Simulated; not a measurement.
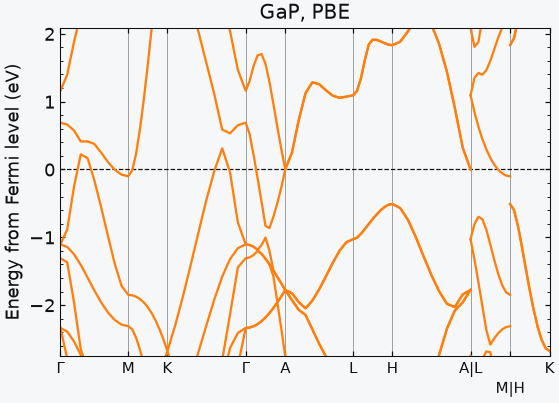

Band structure of GaP, space group P6_3/mmc (No. 194), 4 atoms in the cell, h-MgO (five-fold) type. DFT, PBE, plane waves, PAW, no spin polarisation, 12×12×4 k mesh. Energies are counted from the Fermi level.

A metal: bands cross the Fermi level along this path. The last band that the electron count would fill rises to 0.31 eV above the Fermi level between K and Γ, leaving holes there, and the next band dips to 0.87 eV below it between Γ and A, holding electrons: an overlap of 1.18 eV. At H the nearest levels lie 0.51 eV below and 1.83 eV above the Fermi level.

Timing: the PBE band structure behind this (4 atoms in its input) needed 9.9 s (wall time) on 2 threads of Arm Neoverse N1. The host was shared with other jobs. The program was a development build.
